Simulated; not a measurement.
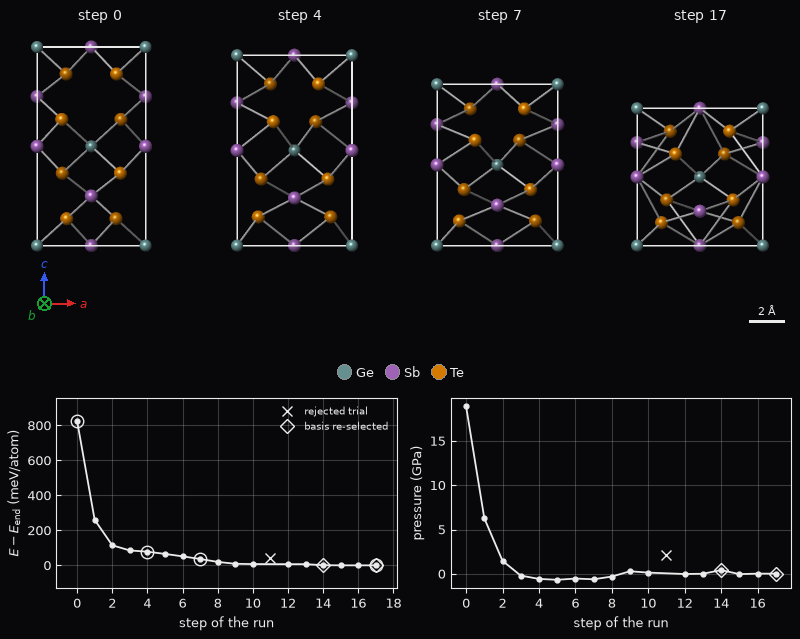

Frames of a relaxation of crystalline GeSb2Te4 (built on the CdGa2S4-82 type type), marked on the history of the run. The picture is a ball-and-stick view of the conventional cell (2 times the calculation's cell), seen along the b axis. Lengths and directions refer to the drawn axes.

The calculation used an electronic-structure code, DFT, PBEsol, plane waves, PAW. (plane-wave cutoff 420 eV; k-point mesh 6 × 6 × 6; occupations fermi dirac; smearing width 0.03 eV; no spin polarisation; cell and atoms relaxed; force threshold 0.01 eV/Å; at most 120 steps)

What happens along the run?

Over 14 accepted moves (17 points after the start) the energy falls by 826 meV per atom. Largest force component: 3.9 eV/Å at the start, 0.0077 eV/Å at the end. The pressure goes from 18.89 to 0.02 GPa. The line search rejected the trial step at point 11 of the run, counted from 0. The SCF was repeated twice at an unchanged geometry on a basis and grid sized afresh for the cell, which shifted the energy by 5.8 meV per atom at most. The largest moves relative to the cell, 0.62 Å, are those of Te atoms. Sb and Ge stay in place. The volume changes by −7.1 %, with a = b 6.251 → 7.247 Å (+15.9 %), c 11.440 → 7.908 Å (−30.9 %). Some distances before and after: Sb–Te 4.805 → 3.549 Å, Te–Te 4.111 → 3.402 Å, Sb–Te 2.557 → 3.090 Å, Sb–Te 2.555 → 2.996 Å. Among the angles between lasting bonds that change: Te–Sb–Te 118.3° → 154.7°, Sb–Te–Sb 112.0° → 85.4°, Te–Sb–Te 105.3° → 129.4°. The space group stays I-4 (No. 82). The run took 3.8 min on 4 threads of Arm Neoverse V1, with other jobs on the host, peak memory 0.94 GiB. From step 0 to 4: Te atoms move most (0.63 Å), volume +7.4 %, energy −748 meV per atom. From step 4 to 7: Te atoms move most (0.10 Å), volume −6.5 %, energy −41.8 meV per atom. From step 7 to 17: Te atoms move most (0.16 Å), volume −7.5 %, energy −36.3 meV per atom.
